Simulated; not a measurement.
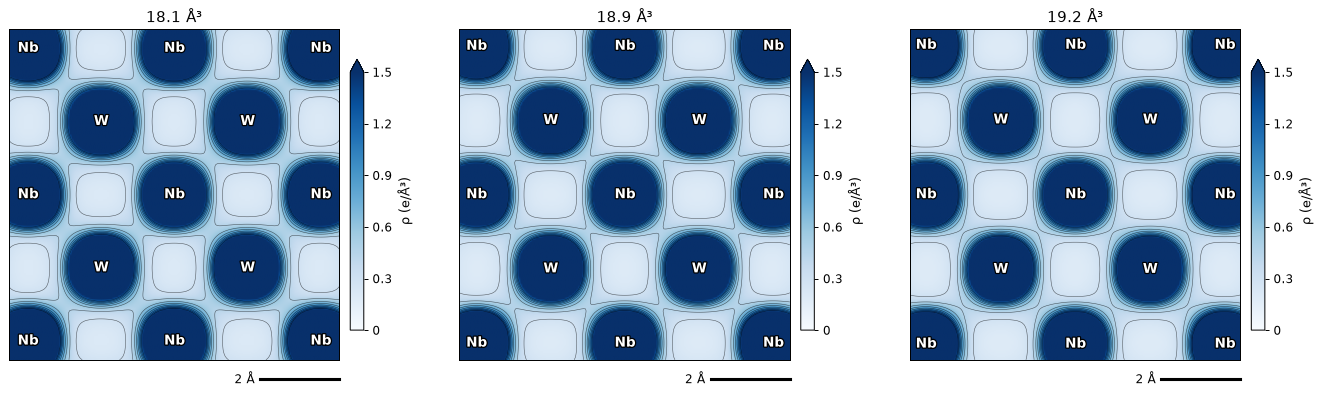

NbW. The valence electron density of cells scaled evenly to different volumes (given per atom above each panel), on the (101) plane of each (indices in the axes of the cell below), at one length scale and on one colour scale.

A generated structure, not necessarily the stable one.

Computed with Kohn-Sham DFT of a periodic cell, PBE, built-in PAW.

Core electrons are frozen (PAW), and the valence fields are smoothed inside the atomic spheres.

The largest cell:

```yaml
crystal:
  lattice:
    - [0.00000, 2.71460, 2.71460]
    - [2.71460, 0.00000, 2.71460]
    - [2.71460, 2.71460, 0.00000]
  atoms:
    - { symbol: Nb, position: [0.00000, 0.00000, 0.00000] }
    - { symbol: W, position: [0.50000, 0.50000, 0.50000] }
```

| volume (Å³/atom) | Nb–W contact in the plane (Å) | ρ at its midpoint (e/Å³) | pressure (GPa) | 
| --- | --- | --- | --- |
| 18.08 | 2.625 | 0.482 | 11.9 | 
| 18.47 | 2.643 | ? | ? | 
| 18.85 | 2.661 | 0.457 | 3.5 | 
| 19.23 | 2.679 | 0.445 | −0.1 | 
| 20.00 | 2.715 | 0.422 | −6.2 | 

### What values belong in the row with question marks?

Over the known rows ln ρ falls by 1.48 per Å of Nb–W distance (a least-squares line), which gives 0.469 e/Å³ at 2.643 Å; the calculation gives 0.469 e/Å³. For the pressure, a straight line in volume between the neighbouring rows gives 7.6 GPa; the calculation gives 7.5.

Timing: 5 timed runs behind this (PBE single point; inputs of 2 atoms) took 1.2 to 1.4 s of wall time each (median 1.3 s), on one thread of Intel Xeon at 2.3 GHz. Launch command: `dft run input.yaml --threads 1 --pin off --max-ram 3584MiB --backend cpu --events-out ev --progress --plain --runs-dir out`. The hosts were shared with other jobs. The program was a development build.
